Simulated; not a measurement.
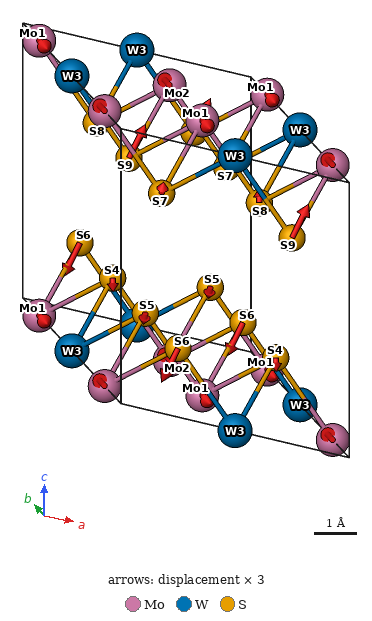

A relaxation of crystalline Mo2WS6 (a generated structure, set up in C2/m) (coarse preliminary run). The starting structure is drawn; red arrows show the displacements (the part carried along by the change of the cell is left out), 3 times their true length.

A ball-and-stick model of the conventional cell (2 times the calculation's cell), seen slightly off an axis. Lengths and directions refer to the drawn axes.

Theory: DFT PBE, scalar-relativistic, plane waves, PAW. Set-up: plane-wave cutoff 420 eV; k-point mesh 4 × 4 × 4; occupations gaussian; smearing width 0.1 eV; collinear spin; cell and atoms relaxed; force threshold 0.04 eV/Å; at most 70 steps.

Question: What happened in the run?

Answer: Over 9 accepted moves (10 points after the start) the energy falls by 208 meV per atom. Largest force component: 1.8 eV/Å at the start, 0.015 eV/Å at the end. Pressure: −14.10 GPa at the start and 0.08 GPa at the end. At 1 point the geometry stayed and the basis and grid were re-selected for the new cell (energy shift of 0.1 meV per atom at most each time). The largest moves relative to the cell, 0.31 Å, are those of S6 and S9. S9 goes along [1 0 2]. By element the largest moves are S 0.31 Å, Mo 0.28 Å. W stays in place. The volume changes by −3.7 %, with a 5.869 → 5.587 Å (−4.8 %), b 10.166 → 9.821 Å (−3.4 %), c 6.821 → 7.081 Å (+3.8 %), β 106.7° → 104.8°. Near-neighbour distances that change, for instance: Mo1–W3 3.389 → 2.993 Å, Mo1–Mo2 3.389 → 2.994 Å, Mo1–S4 2.549 → 2.342 Å, W3–S6 2.549 → 2.367 Å. Among the angles between lasting bonds that change: S4–Mo2–S7 180.0° → 164.7°, Mo1–S6–Mo2 83.3° → 98.1°, S6–Mo2–S9 96.7° → 81.9°. The space group stays C2/m (No. 12). The program noted that the starting moments weren't kept.

Limits of the set-up: without a dispersion correction the spacing of layers or molecules that only dispersion holds together is unreliable.

Run time: the PBE cell relaxation behind this (9 atoms in its input) took 85 s of wall time on 4 threads of Arm Neoverse V2, with a peak memory of 0.81 GiB. The command was `dft run input.yaml --threads 4 --pin off --max-ram 8192MiB --backend cpu --events-out ev --progress --plain --runs-dir out`. The host was shared, and the program was a development build.
